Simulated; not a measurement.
Band-structure calculation, with input and output: Ru

The run: band-structure calculation of Ru (I4₁/amd, 2 atoms in the cell). Method and program: DFT, PBE, PAW with the program's default frozen-core files, scalar-relativistic, no spin polarisation.

It belongs to a series of runs on one base structure; here: volume scaled by 1, PAW files. Figures and captions count atoms from 1; the log counts them from 0 in places.

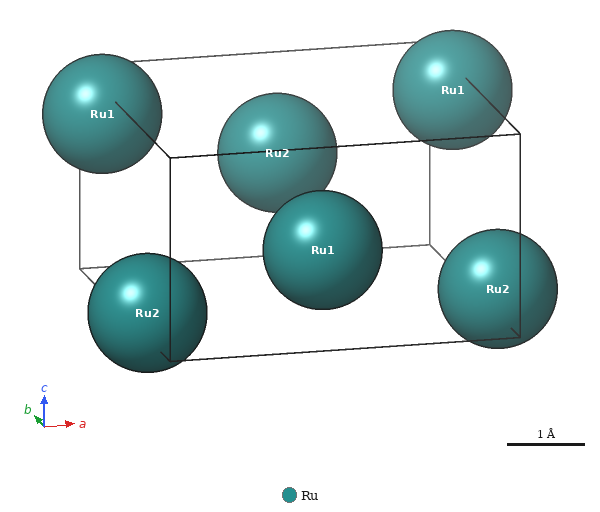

Fig. 1: The input geometry (spheres-only view of the cell 2 times as large as that of the calculation, set on its symmetry axes, seen slightly off an axis; atoms are numbered from 1 in the order of the input).

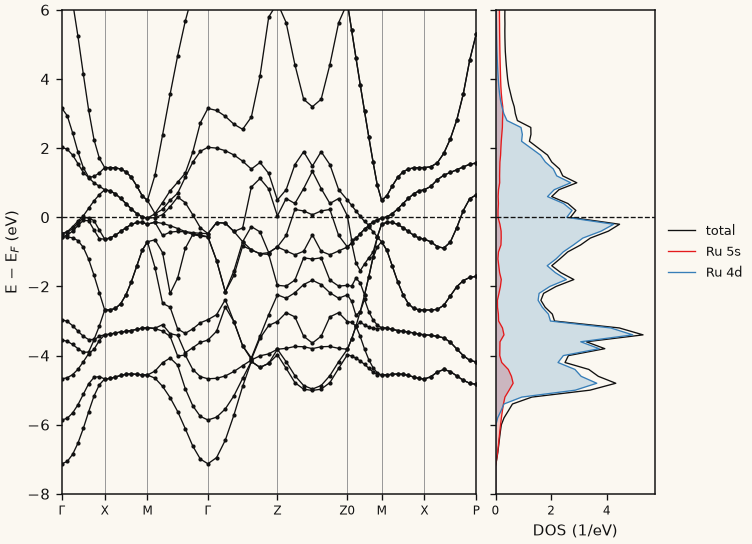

Fig. 2: Band structure along Γ–X–M–Γ–Z–Z0–M–X–P and density of states (projected on Löwdin-orthogonalised atomic shells), with energies from the Fermi level. Bands cross the Fermi level: a metal at this level of theory.

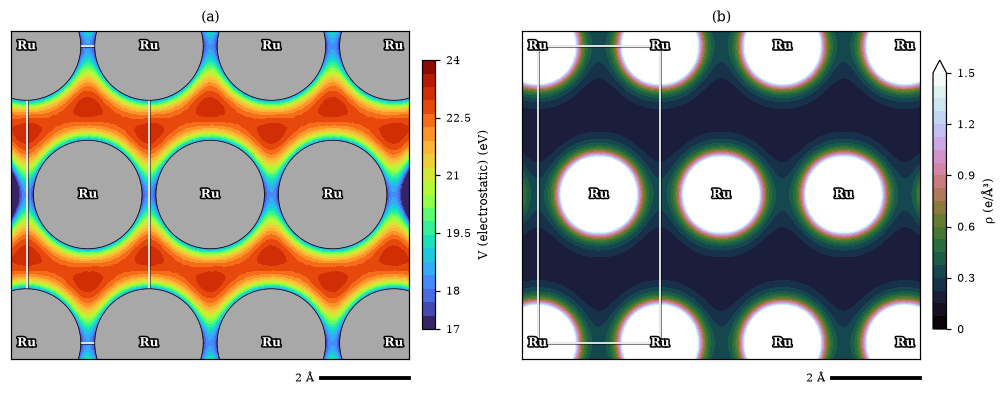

Fig. 3: (a) electrostatic potential (local pseudopotential plus Hartree) felt by an electron; (b) valence pseudo-density on the (110) plane of the conventional cell. Grey discs, where drawn, cover atomic cores. Atoms in the plane: Ru. Ru–Ru (2.76 Å): the density is about 0.34 e/Å³ at the midpoint. Away from the nuclei the density in this plane falls to 0.16 e/Å³ at its lowest. Outside the cores the potential energy rises away from the atoms and is highest about 1.8 Å from the nearest atoms; outside the discs it spans about 6 eV, and its zero is arbitrary. The fields are those of the smooth PAW valence density.

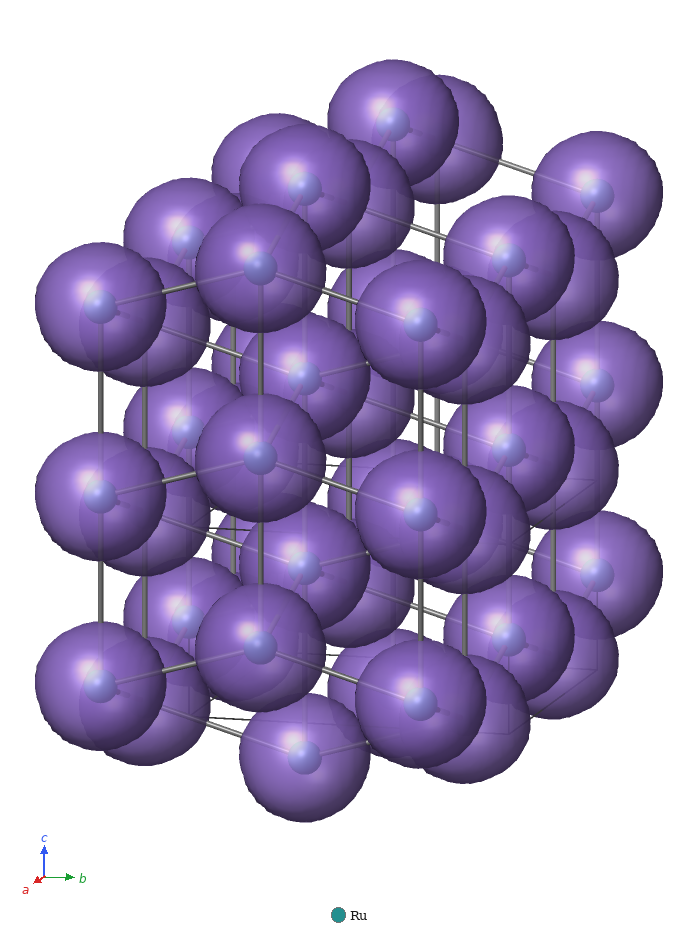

Fig. 4: Isosurface of the valence charge density (pseudo) at 1 e/Å³ (purple), seen slightly off an axis. Sticks mark near contacts. The outline is the cell set on symmetry axes. At this value the density breaks into separate islands; it holds about 75 % of the electrons treated as valence (semicore included). It is pinched off along the Ru–Ru (2.47 Å) and Ru–Ru (2.76 Å) contacts. On the grid the lowest density along these lines, outside the cores, is 0.6 e/Å³ (Ru–Ru, 2.47 Å) and 0.34 e/Å³ (Ru–Ru, 2.76 Å).

The input that produced these results follows, with the program's output.

### Input
```yaml
crystal:
  lattice:
    - [-2.3678413702, 2.3678413702, 1.3808599609]
    - [2.3678413702, -2.3678413702, 1.3808599609]
    - [2.3678413702, 2.3678413702, -1.3808599609]
  atoms:
    - { symbol: Ru, position: [-0.375, -0.125, -0.25] }
    - { symbol: Ru, position: [0.375, 0.125, 0.25] }
kpoints:
  mp_grid: { grid: [17, 17, 17] }
  band_path:
    path:
      - [0.0, 0.0, 0.0]
      - [0.0, 0.0, 0.5]
      - [-0.5, 0.5, 0.5]
      - [0.0, 0.0, 0.0]
      - [0.3350225399, 0.3350225399, -0.3350225399]
      - [-0.3350225399, 0.6649774601, 0.3350225399]
      - [-0.5, 0.5, 0.5]
      - [0.0, 0.0, 0.5]
      - [0.25, 0.25, 0.25]
    npoints: 8
scf:
  occupations: { method: fermi_dirac, width: 0.1 }
hamiltonian:
  xc: pbe
  pseudopotentials: { kind: paw }
output:
  forces: true
  stress: true
  eigenvalues: true
  populations: true
  dos: { projected: true, de: 0.2, e_range: [-14, 8] }
  write_density: true
  write_potential: true
  elf: true
  volumetric_format: npy
```

Launch command:
```bash
dft run input.yaml --threads 1 --pin off --max-ram 2048MiB --backend cpu --events-out ev --progress --plain --runs-dir out
```

### Log
```
Engine: dft, aarch64-unknown-linux-gnu
Pseudopotentials: kind: paw
Pseudopotential: Ru, paw, valence charge 16, recommended cutoff 420 eV (normal), Ru.paw
Functional definition: PBE
  parameter kappa = 0.804
  parameter beta = 0.06672455060314922
  exchange = pbe_x(kappa = kappa, mu = beta*pi^2/3)
  correlation = pbe_c(beta = beta)
Crystal: 2 atoms, lattice volume = 30.968 Å³
Basis set: ecut = 420 eV, 581 PW (Γ), exchange–correlation on 50×50×50 points (8 copies of the dense FFT grid, shifted against one another)
Bands: 20, of which v1, the nominal top of the filled ones, is band 16 counted from 1 (15 counted from 0)
Symmetry: 16 space group operations
Space group: I41/amd (ITA 141), of the structure as read, at distance tolerance 3.1e-5 Å
k-points: 405 of 4913
Non-local potential: Ru, projectors of the file, l = 0: 3, l = 1: 2, l = 2: 2, l = 3: 1
PAW form: soft (Blöchl's): semilocal exchange-correlation on the pseudo side does not see the compensation charge
PAW one-centre angular grid: Ru, 590 points (default); XC on 64 Gauss nodes
Initial density: superposition of atomic densities (neutral atoms: chi_scale 0, normalization atom), corrected by the library's trained network
Initial wavefunctions: pseudopotential atomic-orbital guess
Functional: x = pbe(κ = 0.804, μ = 0.2195149727645171), c = pbe(β = 0.06672455060314922)
SCF iter   1: F=—  HF=-11755.599531 eV  |F-HF|=—  |Δ(HF+E_count)|=         —  Δρ=7.50e-3  dr2=5.00e-3  ethr=1.77e-3  ⟨swp⟩=5.1  Hψ=74526  notcnv=0  defer=43
automatic band count: the SCF goes on with 24 bands, as 20 were too few: the levels above may hold too much charge
preconditioner: auto → Kerker (q_TF=auto, 2.743 Å⁻¹)  [metal: Δε(μ)=0.002 eV  Ē_g=10.305 eV  σ=0.100 eV  W_gap=0.00  n_scr=16 (ndim 8)  ℏωp=26.7 eV  f_vac=0.000  D(μ)=3.10/eV (n_scr^D=44)]
SCF iter   2: F=—  HF=-11755.599678 eV  |F-HF|=—  |Δ(HF+E_count)|=   1.47e-4  Δρ=4.17e-3  dr2=1.62e-3  ethr=1.56e-5  ⟨swp⟩=2.0  Hψ=16782  notcnv=0  defer=83
SCF iter   3: F=—  HF=-11755.599759 eV  |F-HF|=—  |Δ(HF+E_count)|=   8.10e-5  Δρ=3.91e-4  dr2=2.81e-5  ethr=5.06e-6  ⟨swp⟩=2.2  Hψ=12669  notcnv=0  defer=83
SCF iter   4: F=—  HF=-11755.599764 eV  |F-HF|=—  |Δ(HF+E_count)|=   4.83e-6  Δρ=8.82e-5  dr2=1.99e-6  ethr=8.79e-8  ⟨swp⟩=2.5  Hψ=12482  notcnv=0  defer=83
iter 5 did not close the SCF: its close was put off for the readings that it lacked (scf_convergence_deferred on its scf_iter line)
SCF iter   5: F=-11755.599764 eV  HF=-11755.599764 eV  |F-HF|=1.16e-8  |Δ(HF+E_count)|=   8.73e-9  Δρ=2.18e-5  dr2=6.93e-8  ethr=6.23e-9  ⟨swp⟩=1.8  Hψ=11996  notcnv=0  defer=83
SCF iter   6: F=-11755.599764 eV  HF=-11755.599764 eV  |F-HF|=2.73e-10  |Δ(HF+E_count)|=   1.64e-8  Δρ=3.34e-6  dr2=1.43e-9  ethr=2.17e-10  ⟨swp⟩=8.0  Hψ=58176  notcnv=0
SCF 1 converged in 6 iterations: F = -11755.599764 eV  dr2 = 1.43e-9
  greatest PAW one-centre occupation: 0.998 electrons in one spin orbital (limit 2), on the Ru atom at site 1 (counted from 0), in its partial waves of l = 0
NSCF: frozen V_eff on 65 k-points
SCF converged after 6 iterations
Free energy (F): -11755.599764 eV
Harris-Foulkes:  -11755.599764 eV  (|F-HF|=2.73e-10)
Internal energy: -11755.495877 eV  (E = F + TS)
E sigma→0 (E₀):  -11755.547820 eV
Entropy (-TS):   -0.103887 eV (-51.944 meV/atom)
Fermi energy:    20.043147 eV
--- Per-component energies (eV) ---
  E_band       = -205.357347
  E_kinetic    = 1028.636003
  E_local      = -2894.122098  (includes V_loc(G=0)·N_el)
  E_nonlocal   = 689.765714
  E_hartree    = 945.991069
  E_xc         = -379.269668
  E_vxc        = -475.922079  (∫ρ·V_xc dr)
  E_paw        = -6922.973653  (= ΣΔE_a)
  E_vpaw       = -445.697947  (= ΣTr[D̂ρ^β])
  E_aug_tail   = -0.000326  (compensation charges beyond the density's cutoff)
  E_ewald      = -4223.522917
  E_smearing   = -0.103887  (= −TS)
  E_closure    = 0.000000  (closes the sum)
  Σ components = -11755.599764   (vs F -11755.599764, Δ=0.00e0)
--- Forces (eV/Å), atoms counted from 1 ---
  atom   1  Ru     0.00000000    -0.00000000     0.00000000
  atom   2  Ru    -0.00000000    -0.00000000     0.00000000
  max |Σ_I F_I| component: 1.11e-16 eV/Å
--- Stress (GPa, compression-positive) ---
        0.002335       0.000000       0.000000
        0.000000       0.002335       0.000000
        0.000000       0.000000       0.011196
  P = ⅓ Tr σ = 0.0053 GPa (0.053 kbar)
--- Band table (eV; the first three rows and the last of 405) ---
  k-point 0: bands = ["-52.7821", "-52.4551", "-23.1610", "-23.1610", "-22.3261", "-22.3020", "-22.1734", "-22.1734", "12.9140", "14.1810", "15.3725", "16.4929", "17.0824", "19.4796", "19.4796", "19.5731", "19.5731", "22.0697", "23.1951", "27.2516", "27.2516", "35.8853", "37.0879", "37.4955"]
  k-point 1: bands = ["-52.7793", "-52.4578", "-23.1546", "-23.1539", "-22.3364", "-22.3005", "-22.1832", "-22.1716", "12.9750", "14.2265", "15.3992", "16.4616", "17.0392", "19.4758", "19.5203", "19.6057", "19.6224", "22.0178", "23.0041", "27.0128", "27.5057", "35.9192", "37.2002", "37.2599"]
  k-point 2: bands = ["-52.7711", "-52.4661", "-23.1356", "-23.1327", "-22.3651", "-22.2963", "-22.2122", "-22.1684", "13.1552", "14.3605", "15.4797", "16.3779", "16.9258", "19.4556", "19.6300", "19.7005", "19.7505", "21.8681", "22.5505", "26.3667", "28.1531", "35.9614", "36.6842", "37.2117"]
  k-point 404: bands = ["-52.6177", "-52.6149", "-23.3282", "-23.3209", "-22.3227", "-22.3191", "-22.0633", "-22.0576", "15.4604", "15.5078", "16.8432", "16.8442", "19.0973", "19.3505", "19.8700", "19.8828", "20.0226", "20.0504", "20.4323", "20.7445", "28.2880", "28.4034", "37.2264", "37.2573"]
--- Löwdin populations: 2 sites ---
  site symbol       q [e]
     0     Ru     15.9258
     1     Ru     15.9258
  spilling = 0.004635 (of n_electrons = 32.000000)
```

### File dos.tsv
```
# E-E_F[eV]	g_bin_mean(E)[states/eV]	N(E)
# format = dft-dos/2
# fermi_ev = 20.043147
# fermi_mp_grid = 17 17 17
# fermi_mp_shift = 0 0 0
# tetrahedron_fermi_ev = 20.032943
# g_bin_mean(E): the states in a bin one row spacing wide, centred on E, divided by that spacing. States that the method places at a single energy (under output.dos.method: tetrahedron, those of a tetrahedron whose four corners have one energy) are counted whole in the row whose bin holds that energy (on the edge of two bins, in the lower row). The sum of g_bin_mean over a run of rows, times the row spacing, is the number of states from half a spacing under the first of them to half a spacing over the last (a plain sum, not the trapezoid rule).
-14.000000	0.000000e0	1.600000e1
-13.800000	0.000000e0	1.600000e1
-13.600000	0.000000e0	1.600000e1
-13.400000	0.000000e0	1.600000e1
-13.200000	0.000000e0	1.600000e1
-13.000000	0.000000e0	1.600000e1
-12.800000	0.000000e0	1.600000e1
-12.600000	0.000000e0	1.600000e1
-12.400000	0.000000e0	1.600000e1
-12.200000	0.000000e0	1.600000e1
-12.000000	0.000000e0	1.600000e1
-11.800000	0.000000e0	1.600000e1
-11.600000	0.000000e0	1.600000e1
-11.400000	0.000000e0	1.600000e1
-11.200000	0.000000e0	1.600000e1
-11.000000	0.000000e0	1.600000e1
-10.800000	0.000000e0	1.600000e1
-10.600000	0.000000e0	1.600000e1
-10.400000	0.000000e0	1.600000e1
-10.200000	0.000000e0	1.600000e1
-10.000000	0.000000e0	1.600000e1
-9.800000	0.000000e0	1.600000e1
-9.600000	0.000000e0	1.600000e1
-9.400000	0.000000e0	1.600000e1
-9.200000	0.000000e0	1.600000e1
-9.000000	0.000000e0	1.600000e1
-8.800000	0.000000e0	1.600000e1
-8.600000	0.000000e0	1.600000e1
-8.400000	0.000000e0	1.600000e1
-8.200000	0.000000e0	1.600000e1
-8.000000	0.000000e0	1.600000e1
-7.800000	0.000000e0	1.600000e1
-7.600000	0.000000e0	1.600000e1
-7.400000	0.000000e0	1.600000e1
-7.200000	2.509779e-4	1.600000e1
-7.000000	4.262574e-2	1.600304e1
-6.800000	8.229592e-2	1.601600e1
-6.600000	1.127095e-1	1.603564e1
-6.400000	1.419952e-1	1.606094e1
-6.200000	1.730441e-1	1.609251e1
-6.000000	2.088318e-1	1.613050e1
-5.800000	3.052495e-1	1.617826e1
-5.600000	4.583399e-1	1.625573e1
-5.400000	6.075187e-1	1.636161e1
-5.200000	1.305590e0	1.650166e1
-5.000000	3.392640e0	1.698458e1
-4.800000	4.318900e0	1.785757e1
-4.600000	3.692681e0	1.860098e1
-4.400000	3.349986e0	1.932218e1
-4.200000	2.495462e0	1.989242e1
-4.000000	2.616609e0	2.039024e1
-3.800000	3.925367e0	2.103870e1
-3.600000	3.263177e0	2.176964e1
-3.400000	5.298304e0	2.256173e1
-3.200000	4.445742e0	2.369849e1
-3.000000	2.118784e0	2.428914e1
-2.800000	2.040078e0	2.467292e1
-2.600000	1.780871e0	2.506837e1
-2.400000	1.629095e0	2.540196e1
-2.200000	1.726094e0	2.572530e1
-2.000000	2.172479e0	2.609763e1
-1.800000	2.812489e0	2.663576e1
-1.600000	2.345484e0	2.714453e1
-1.400000	2.018972e0	2.757643e1
-1.200000	2.313831e0	2.799240e1
-1.000000	2.593101e0	2.849582e1
-0.800000	3.053565e0	2.908134e1
-0.600000	3.404608e0	2.965562e1
-0.400000	4.052709e0	3.047918e1
-0.200000	4.454553e0	3.135542e1
0.000000	2.690191e0	3.202606e1
0.200000	2.885100e0	3.258278e1
0.400000	2.599002e0	3.313279e1
0.600000	2.015767e0	3.359842e1
0.800000	2.278718e0	3.398762e1
1.000000	2.918722e0	3.456190e1
1.200000	2.413363e0	3.506732e1
1.400000	2.296039e0	3.555011e1
1.600000	2.018983e0	3.597409e1
1.800000	1.868429e0	3.636481e1
2.000000	1.542717e0	3.671093e1
2.200000	1.216392e0	3.698575e1
2.400000	1.271858e0	3.721682e1
2.600000	1.266957e0	3.750638e1
2.800000	7.843772e-1	3.769006e1
3.000000	7.109812e-1	3.783445e1
3.200000	6.714174e-1	3.797688e1
3.400000	5.939335e-1	3.810097e1
3.600000	5.338769e-1	3.821475e1
3.800000	4.729965e-1	3.831468e1
4.000000	4.345684e-1	3.840494e1
4.200000	4.092472e-1	3.848922e1
4.400000	3.861894e-1	3.856864e1
4.600000	3.678786e-1	3.864402e1
4.800000	3.505374e-1	3.871561e1
5.000000	3.425417e-1	3.878483e1
5.200000	3.365533e-1	3.885281e1
5.400000	3.341277e-1	3.891947e1
5.600000	3.374452e-1	3.898727e1
5.800000	3.329719e-1	3.905387e1
6.000000	3.362088e-1	3.912075e1
6.200000	3.393330e-1	3.918817e1
6.400000	3.715639e-1	3.925829e1
6.600000	4.555697e-1	3.933904e1
6.800000	5.146423e-1	3.944396e1
7.000000	4.889458e-1	3.953755e1
7.200000	5.215328e-1	3.963699e1
7.400000	6.266975e-1	3.975201e1
7.600000	7.004218e-1	3.988824e1
7.800000	7.193561e-1	4.002903e1
8.000000	8.142176e-1	4.018072e1
```

### File populations.tsv
```
# site	symbol	l	j	q
# orbitals = lowdin
# n_electrons = 32.000000
# spilling = 0.004635
0	Ru	0_4S	-	1.959451
0	Ru	0_5S	-	0.792161
0	Ru	1_4P	-	5.990633
0	Ru	2_4D	-	7.183592
1	Ru	0_4S	-	1.959451
1	Ru	0_5S	-	0.792161
1	Ru	1_4P	-	5.990633
1	Ru	2_4D	-	7.183592
```

### File v_z.tsv
```
# z_ang	v_es[eV]	v_tot[eV]
# format = dft-planar-average/11
# xc	pbe
# density_cutoff_ev	1680
# datasets	Ru=:simpson_from_first_knot:soft
# lattice	-2.367841370	2.367841370	1.380859961
# lattice	2.367841370	-2.367841370	1.380859961
# lattice	2.367841370	2.367841370	-1.380859961
# sites	2
# site	44	0.000000000	-1.183920685	-0.345214990
# site	44	0.000000000	1.183920685	0.345214990
0.000000	1.460068e1	2.641656e0
0.144887	1.357573e1	1.444668e0
0.289774	1.102788e1	-1.539150e0
0.434660	7.876842e0	-5.204019e0
0.579547	4.869506e0	-8.637969e0
0.724434	2.612509e0	-1.116415e1
0.869321	1.552575e0	-1.233391e1
1.014208	1.912571e0	-1.193786e1
1.159095	3.615064e0	-1.004775e1
1.303981	6.314095e0	-6.997597e0
1.448868	9.477175e0	-3.349314e0
1.593755	1.243196e1	1.053991e-1
1.738642	1.433387e1	2.330481e0
1.883529	1.433387e1	2.330481e0
2.028416	1.243196e1	1.053991e-1
2.173302	9.477175e0	-3.349314e0
2.318189	6.314095e0	-6.997597e0
2.463076	3.615064e0	-1.004775e1
2.607963	1.912571e0	-1.193786e1
2.752850	1.552575e0	-1.233391e1
2.897736	2.612509e0	-1.116415e1
3.042623	4.869506e0	-8.637969e0
3.187510	7.876842e0	-5.204019e0
3.332397	1.102788e1	-1.539150e0
3.477284	1.357573e1	1.444668e0
```

### Key numbers

```json
{"quantity": "outcome", "value": "converged"}
{"quantity": "space group (tolerance 0.01 Å)", "value": "I4₁/amd (141)"}
{"quantity": "electrons treated", "value": "32"}
{"quantity": "free energy", "value": "−11755.5998 eV"}
{"quantity": "Fermi energy", "value": "20.043 eV"}
{"quantity": "pressure", "value": "0.01 GPa"}
{"quantity": "electronic character", "value": "metal"}
{"quantity": "largest force (length of the vector)", "value": "under 0.001 eV/Å"}
{"quantity": "hardware", "value": "1 thread of Arm Neoverse V1, 24 GiB of memory available, shared host"}
{"quantity": "wall time", "value": "24 s"}
{"quantity": "peak memory", "value": "0.47 GiB"}
```
